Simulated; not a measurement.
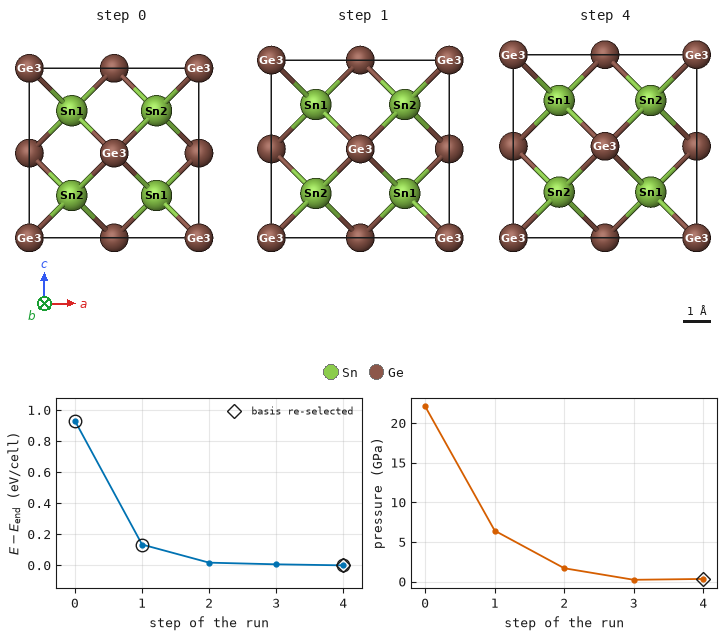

Frames of a relaxation of crystalline Sn2Ge (a generated structure, set up in Fm-3m) (coarse preliminary run), marked on the history of the run. A ball-and-stick model of the conventional cell (4 times the calculation's cell), seen along the b axis. Lengths and directions refer to the drawn axes.

Computed with an electronic-structure code, DFT LDA, scalar-relativistic, plane waves, PAW. (plane-wave cutoff 420 eV; k-point mesh 6 × 6 × 6; occupations gaussian; smearing width 0.1 eV; no spin polarisation; cell and atoms relaxed; force threshold 0.05 eV/Å; at most 80 steps)

### What happens along the run?

The energy falls by 0.931 eV per cell of the calculation in 3 accepted moves (4 points after the start). All forces vanish by symmetry, so only the cell relaxes. Pressure: 22.11 GPa at the start and 0.35 GPa at the end. The SCF was repeated once at an unchanged geometry on a basis and grid sized afresh for the cell, which shifted the energy by 6.7 meV per cell of the calculation at most. The atoms keep their places relative to the cell (all moves are under 0.005 Å). The volume changes by +26.1 %, with a = b = c 6.286 → 6.792 Å (+8.0 %). Some distances before and after: Sn1–Ge3 2.722 → 2.941 Å. The space group stays Fm-3m (No. 225). Energy changes below include the shifts from bases selected anew. From step 0 to 1: volume +15.3 %, energy −0.797 eV per cell of the calculation. From step 1 to 4: volume +9.3 %, energy −0.134 eV per cell of the calculation.

Timing: a run of the LDA cell relaxation behind this (3 atoms in its input) took 10 s (wall time) on one thread of Arm Neoverse V1, with a peak memory of 0.35 GiB. Command: `dft run input.yaml --threads 1 --pin off --max-ram 3072MiB --backend cpu --events-out ev --progress --plain --runs-dir out`. The host was shared, and the program was a development build.
